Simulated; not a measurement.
**Geometry relaxation, with input and output: ZnO**

System: ZnO (P6₃mc, 4 atoms in the cell).
Method: DFT PBE, scalar-relativistic, plane waves, PAW, no spin polarisation.

The structure was made by a generator, so it may or may not be a known phase. Figures and captions count atoms from 1; the log counts them from 0 in places.

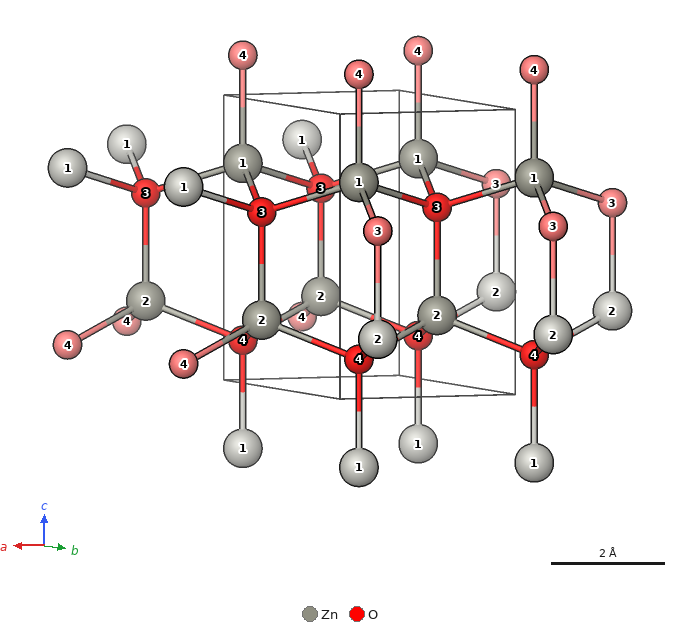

*The input geometry (ball-and-stick view of the cell of the calculation, repeated 2 × 2 × 1, seen at an oblique angle; neighbours outside the cell are drawn fainter; atoms are numbered from 1 in the order of the input).*

**The input**
```yaml
crystal:
  lattice:
    - [3.1781472123, 0.0, 0.0]
    - [-1.5890736062, 2.7523562228, 0.0]
    - [0.0, 0.0, 5.1293415915]
  atoms:
    - { symbol: Zn, position: [0.3333333333, 0.6666666667, 0.8104565264] }
    - { symbol: Zn, position: [0.6666666667, 0.3333333333, 0.3104565264] }
    - { symbol: O, position: [0.6666666667, 0.3333333333, 0.6895524379] }
    - { symbol: O, position: [0.3333333333, 0.6666666667, 0.1895524379] }
basis:
  ecutwfc: 420
kpoints:
  mp_grid: { grid: [9, 9, 6] }
hamiltonian:
  xc: pbe
scf:
  occupations: { method: gaussian, width: 0.02 }
output:
  forces: true
  stress: true
  eigenvalues: true
  write_density: true
  write_potential: true
  elf: true
  volumetric_format: npy
relax:
  adjacent_minimum: "off"
  f_tol: 0.01
  max_steps: 30
  cell: { stress_tol: 0.1, fix: [volume] }
```

Hardware: 1 thread of Arm Neoverse V1, 24 GiB of memory available, shared host.

Launched with:
```bash
dft run input.yaml --threads 1 --pin off --max-ram 2048MiB --backend cpu --events-out ev --progress --plain --runs-dir out
```

**Output**
```
Engine: dft, aarch64-unknown-linux-gnu
Pseudopotentials: kind: paw
Pseudopotential: Zn, paw, valence charge 12, recommended cutoff 420 eV (normal), Zn.paw
Pseudopotential: O, paw, valence charge 6, recommended cutoff 420 eV (normal), O.paw
Functional definition: PBE
  parameter kappa = 0.804
  parameter beta = 0.06672455060314922
  exchange = pbe_x(kappa = kappa, mu = beta*pi^2/3)
  correlation = pbe_c(beta = beta)
Crystal: 4 atoms, lattice volume = 44.868 Å³
Basis set: ecut = 420 eV, 881 PW (Γ), exchange–correlation on 48×48×72 points (8 copies of the dense FFT grid, shifted against one another)
Bands: 22, of which v1, the nominal top of the filled ones, is band 18 counted from 1 (17 counted from 0)
Symmetry: 12 space group operations
Space group: P63mc (ITA 186), of the structure as read, at distance tolerance 3.6e-5 Å
k-points: 48 of 486 (time reversal used)
Non-local potential: Zn, projectors of the file, l = 0: 2, l = 1: 2, l = 2: 3, l = 3: 1
Non-local potential: O, projectors of the file, l = 0: 2, l = 1: 2, l = 2: 1
PAW form: soft (Blöchl's): semilocal exchange-correlation on the pseudo side does not see the compensation charge
PAW one-centre angular grid: Zn, 590 points (default); XC on 64 Gauss nodes
PAW one-centre angular grid: O, 110 points (default); XC on 64 Gauss nodes
Initial density: superposition of atomic densities (neutral atoms: chi_scale 0, normalization atom), corrected by the library's trained network
Initial wavefunctions: pseudopotential atomic-orbital guess
Functional: x = pbe(κ = 0.804, μ = 0.2195149727645171), c = pbe(β = 0.06672455060314922)
SCF iter   1: F=—  HF=-7773.501427 eV  |F-HF|=—  |Δ(HF+E_count)|=         —  Δρ=8.74e-4  dr2=1.29e-4  ethr=1.77e-3  ⟨swp⟩=6.0  Hψ=4896  notcnv=0
preconditioner: auto → Resta (q_TF=auto, 2.630 Å⁻¹)  ε∞=7.4  [insulator: Δε(μ)=0.882 eV  Ē_g=13.114 eV  σ=0.020 eV  W_gap=1.00  n_scr=22 (ndim 8)  ℏωp=33.3 eV  f_vac=0.027  D(μ)=0.00/eV (n_scr^D=0)  ε∞_Penn≈7.4]
SCF iter   2: F=—  HF=-7773.502500 eV  |F-HF|=—  |Δ(HF+E_count)|=   1.07e-3  Δρ=4.26e-4  dr2=2.68e-5  ethr=3.57e-7  ⟨swp⟩=2.5  Hψ=2544  notcnv=0
SCF iter   3: F=—  HF=-7773.502693 eV  |F-HF|=—  |Δ(HF+E_count)|=   1.93e-4  Δρ=2.46e-4  dr2=1.20e-5  ethr=7.46e-8  ⟨swp⟩=2.0  Hψ=1814  notcnv=0
SCF iter   4: F=—  HF=-7773.502739 eV  |F-HF|=—  |Δ(HF+E_count)|=   4.57e-5  Δρ=8.98e-5  dr2=2.53e-6  ethr=3.34e-8  ⟨swp⟩=2.0  Hψ=1918  notcnv=0
SCF iter   5: F=—  HF=-7773.502739 eV  |F-HF|=—  |Δ(HF+E_count)|=   3.35e-7  Δρ=2.72e-5  dr2=2.72e-7  ethr=7.03e-9  ⟨swp⟩=2.3  Hψ=1780  notcnv=0
SCF iter   6: F=-7773.502739 eV  HF=-7773.502739 eV  |F-HF|=3.22e-8  |Δ(HF+E_count)|=   3.91e-7  Δρ=1.30e-5  dr2=4.16e-8  ethr=2.78e-10  ⟨swp⟩=9.0  Hψ=7717  notcnv=0
SCF 1 converged in 6 iterations: F = -7773.502739 eV  dr2 = 4.16e-8
  greatest PAW one-centre occupation: 0.987 electrons in one spin orbital (limit 2), on the Zn atom at site 1 (counted from 0), in its partial waves of l = 2
relax step   1: F+E_penalty+E_count = -7773.50273900 eV  Δ(F+E_penalty+E_count) = +0.000e0 eV  max|allowed force component| = 5.266e-3 eV/Å  Δτ_max = 0.0000 Å  P = +14.977 GPa  Ω = 44.868 Å³  fix = [volume]  reactions: volume +14.977 GPa  (6 SCF iters, dr2 threshold 1.00e-7 eV, accepted)
Initial density: handed on by an earlier stage of this run
Initial wavefunctions: pseudopotential atomic-orbital guess (no wavefunctions were taken with the density)
iter 1 solved again at ethr=1.53e-7 eV; its pass at ethr=3.10e-3 eV (dr2=5.50e-5 eV) is discarded
SCF iter   1: F=—  HF=-7773.502637 eV  |F-HF|=—  |Δ(HF+E_count)|=         —  Δρ=1.83e-5  dr2=6.82e-8  ethr=1.53e-7  ⟨swp⟩=3.0  Hψ=7514  notcnv=0
preconditioner: auto → Resta (q_TF=auto, 2.630 Å⁻¹)  ε∞=7.4  [insulator: Δε(μ)=0.877 eV  Ē_g=13.111 eV  σ=0.020 eV  W_gap=1.00  n_scr=22 (ndim 8)  ℏωp=33.3 eV  f_vac=0.027  D(μ)=0.00/eV (n_scr^D=0)  ε∞_Penn≈7.4]
SCF iter   2: F=—  HF=-7773.502739 eV  |F-HF|=—  |Δ(HF+E_count)|=   1.02e-4  Δρ=7.03e-6  dr2=1.78e-8  ethr=1.89e-10  ⟨swp⟩=2.6  Hψ=2175  notcnv=0
SCF iter   3: F=—  HF=-7773.502739 eV  |F-HF|=—  |Δ(HF+E_count)|=   8.56e-9  Δρ=5.26e-6  dr2=8.88e-9  ethr=4.95e-11  ⟨swp⟩=2.0  Hψ=1661  notcnv=0
SCF iter   4: F=—  HF=-7773.502739 eV  |F-HF|=—  |Δ(HF+E_count)|=   1.35e-8  Δρ=2.44e-6  dr2=2.33e-9  ethr=2.47e-11  ⟨swp⟩=2.0  Hψ=1833  notcnv=0
SCF iter   5: F=—  HF=-7773.502739 eV  |F-HF|=—  |Δ(HF+E_count)|=  8.15e-10  Δρ=1.36e-6  dr2=2.64e-10  ethr=6.47e-12  ⟨swp⟩=2.0  Hψ=1826  notcnv=0
SCF iter   6: F=-7773.502739 eV  HF=-7773.502739 eV  |F-HF|=9.46e-11  |Δ(HF+E_count)|=  2.08e-10  Δρ=7.68e-7  dr2=1.05e-10  ethr=1.00e-12  ⟨swp⟩=5.3  Hψ=4779  notcnv=0
SCF 2 converged in 6 iterations: F = -7773.502739 eV  dr2 = 1.05e-10
relax step   2: F+E_penalty+E_count = -7773.50273902 eV  Δ(F+E_penalty+E_count) = -1.585e-8 eV  max|allowed force component| = 5.269e-3 eV/Å  Δτ_max = 0.0000 Å  P = +14.977 GPa  Ω = 44.868 Å³  fix = [volume]  reactions: volume +14.977 GPa  stress off target by 7.67e-2 GPa on what of the cell is left free  SCF on the basis re-selected at this cell (its energy is not comparable with the rows above)  (6 SCF iters)
```

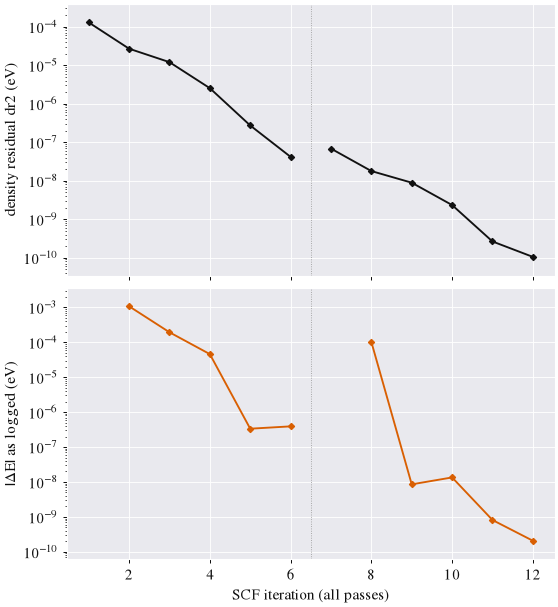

*Convergence of the self-consistent field: density residual dr2 and size of the energy change against the SCF iteration. The dotted lines part the SCF passes of the relaxation: geometry steps, rejected trials and re-solves on a re-selected basis.*

The passes take 6 and 6 iterations.

```
basis re-selected at this cell: Δ(F+E_penalty+E_count) = -1.585e-8 eV, ΔP = -0.000 GPa vs the last step (what re-selecting the basis moved, of the pressure what is left beyond the Pulay correction that the steps carried, after the strain that the cell walked since its last selection, with what the two solves' SCF thresholds leave and, on support functions, any second-order correction that the steps lacked; it is no measure of the basis error at this ecutwfc). This SCF's stress stands 7.67e-2 GPa from its target on what of the cell is left free (relax.cell.stress_tol is 1.00e-1 GPa) and its largest allowed force component is 5.27e-3 eV/Å (relax.f_tol is 1.00e-2 eV/Å): within both
SCF converged after 6 iterations
Free energy (F): -7773.502739 eV
Harris-Foulkes:  -7773.502739 eV  (|F-HF|=9.46e-11)
Internal energy: -7773.502739 eV  (E = F + TS)
E sigma→0 (E₀):  -7773.502739 eV
Fermi energy:    8.591156 eV
--- Per-component energies (eV) ---
  E_band       = 91.209790
  E_kinetic    = 615.412862
  E_local      = -3913.072880  (includes V_loc(G=0)·N_el)
  E_nonlocal   = 1335.763558
  E_hartree    = 1611.667808
  E_xc         = -421.362671
  E_vxc        = -291.781003  (∫ρ·V_xc dr)
  E_paw        = -3980.213996  (= ΣΔE_a)
  E_vpaw       = -878.452542  (= ΣTr[D̂ρ^β])
  E_aug_tail   = 0.004221  (compensation charges beyond the density's cutoff)
  E_ewald      = -3021.701641
  E_smearing   = -0.000000  (= −TS)
  E_closure    = -0.000000  (closes the sum)
  Σ components = -7773.502739   (vs F -7773.502739, Δ=0.00e0)
--- Forces (eV/Å), atoms counted from 1 ---
  atom   1  Zn     0.00000000    -0.00000000     0.00527277
  atom   2  Zn    -0.00000000     0.00000000     0.00527277
  atom   3  O     -0.00000000    -0.00000000    -0.00526621
  atom   4  O      0.00000000     0.00000000    -0.00526621
  max |Σ_I F_I| component: 1.31e-5 eV/Å
--- Stress (GPa, compression-positive) ---
       15.015425      -0.000000      -0.000000
       -0.000000      15.015425      -0.000000
       -0.000000       0.000000      14.900438
  P = ⅓ Tr σ = 14.9771 GPa (149.771 kbar)
--- Band table (eV; the first three rows and the last of 48) ---
  k-point 0: bands = ["-10.4289", "-9.6124", "2.0392", "2.1339", "2.1339", "2.1861", "2.3465", "2.3465", "3.4973", "3.4973", "3.7359", "3.7359", "4.0331", "7.2917", "7.2917", "8.0409", "8.1522", "8.1522", "9.0298", "13.6170", "16.5350", "21.3916"]
  k-point 1: bands = ["-10.3774", "-9.6704", "1.9516", "2.1243", "2.1416", "2.1416", "2.3248", "2.3248", "3.5191", "3.5191", "3.7267", "3.7267", "4.3329", "7.3502", "7.3502", "7.4966", "8.0958", "8.0958", "9.6670", "13.3590", "16.7608", "21.3923"]
  k-point 2: bands = ["-10.2345", "-9.8265", "1.8448", "1.9830", "2.1669", "2.1669", "2.2716", "2.2716", "3.5749", "3.5749", "3.6958", "3.6958", "5.0282", "6.6915", "7.5092", "7.5092", "7.9404", "7.9404", "10.6929", "12.6810", "17.4055", "19.8923"]
  k-point 47: bands = ["-9.4516", "-9.4516", "2.0514", "2.0514", "2.3143", "2.3143", "2.9656", "2.9656", "3.4973", "3.4973", "4.0978", "4.0978", "4.3065", "4.3065", "5.2836", "5.2836", "6.7785", "6.7785", "16.2500", "16.2500", "16.4287", "16.4287"]
--- Relaxed structure (1 steps of the walk, 1 accepted, 1 SCFs on fresh bases) ---
  F+E_penalty+E_count = -7773.50273902 eV   max|allowed force component| = 5.269e-3 eV/Å   (the final SCF, on the basis selected at the relaxed cell)
  cell:  # Å, volume = 44.8684 Å³
    - [3.1781472122893217, 2.8867548550729032e-11, 0.0]
    - [-1.5890736061696606, 2.752356222794814, 0.0]
    - [0.0, 0.0, 5.1293415915]
  atoms:
    - { symbol: Zn, position: [0.3333333333333333, 0.6666666666666666, 0.8104565263999999] }
    - { symbol: Zn, position: [0.6666666666666666, 0.33333333333333337, 0.31045652639999993] }
    - { symbol: O, position: [0.6666666666666666, 0.33333333333333337, 0.6895524378999999] }
    - { symbol: O, position: [0.3333333333333333, 0.6666666666666666, 0.18955243789999998] }
```

**Trajectory as extended XYZ (Å, eV, eV/Å), 2 frames, from step=1 to step=2**
```
4
Lattice="3.1781 0.0000 0.0000 -1.5891 2.7524 0.0000 0.0000 0.0000 5.1293" Properties=species:S:1:pos:R:3:forces:R:3 step=1 energy=-7773.50274 pressure_GPa=14.98
Zn    0.0000    1.8349    4.1571    0.0000   0.0000   0.0053
Zn    1.5891    0.9175    1.5924    0.0000   0.0000   0.0053
O     1.5891    0.9175    3.5370    0.0000   0.0000  -0.0053
O     0.0000    1.8349    0.9723    0.0000   0.0000  -0.0053
4
Lattice="3.1781 0.0000 0.0000 -1.5891 2.7524 0.0000 0.0000 0.0000 5.1293" Properties=species:S:1:pos:R:3:forces:R:3 step=2 energy=-7773.50274 pressure_GPa=14.98
Zn    0.0000    1.8349    4.1571    0.0000   0.0000   0.0053
Zn    1.5891    0.9175    1.5924    0.0000   0.0000   0.0053
O     1.5891    0.9175    3.5370    0.0000   0.0000  -0.0053
O     0.0000    1.8349    0.9723    0.0000   0.0000  -0.0053
```

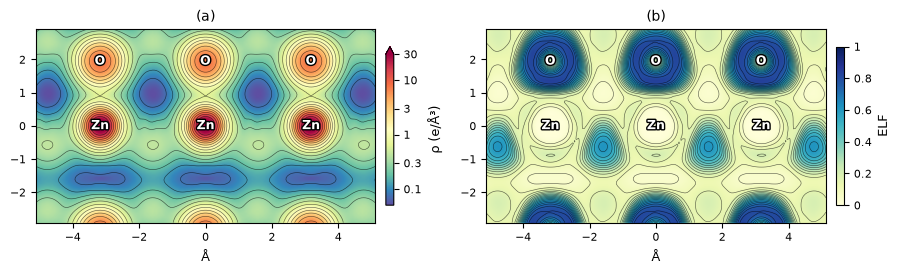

*(a) valence charge density (pseudo); (b) ELF on the (010) plane of the conventional cell.*

The plane passes through Zn and O nuclei. Zn–O (1.94 Å): ρ at the midpoint is about 0.67 e/Å³; the ELF is about 0.25 at the midpoint. Away from the nuclei the density in this plane falls to 0.05 e/Å³ at its lowest. In a PAW calculation such maps are meaningful between the atoms, not at the nuclei.

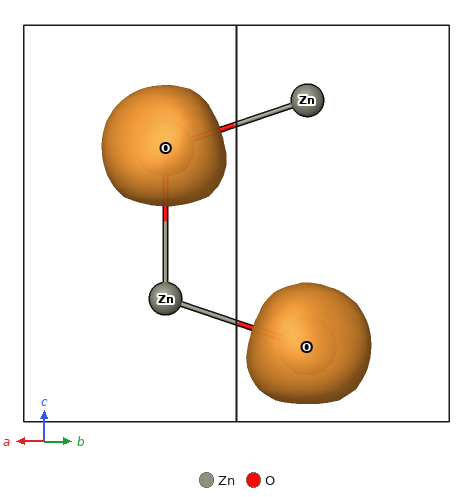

*Isosurface of the ELF at 0.7 (orange), seen along [110]. Core shells and regions of very low density are left out. Sticks mark near contacts. The outline is the cell set on symmetry axes.*

Profiles from the grid: Zn–O (1.94 Å): the ELF is about 0.25 at the midpoint.

**Summary**

| quantity | value |
| --- | --- |
| outcome | converged |
| space group (tolerance 0.01 Å) | P6₃mc (186) |
| electrons treated | 36 |
| free energy | −7773.5027 eV |
| Fermi energy | 8.591 eV |
| gap on the k-point mesh | 0.88 eV |
| pressure | 14.98 GPa |
| final volume | 44.87 Å³ |
| largest force (length of the vector) at the end | 0.005 eV/Å |
| final cell | a = 3.178 Å, b = 3.178 Å, c = 5.129 Å, α = 90.00°, β = 90.00°, γ = 120.00° |
| wall time | 11 s |
| peak memory | 0.35 GiB |

**Notes**

The cell is under a pressure of 15.0 GPa at this level, so it is not at its volume of zero pressure.
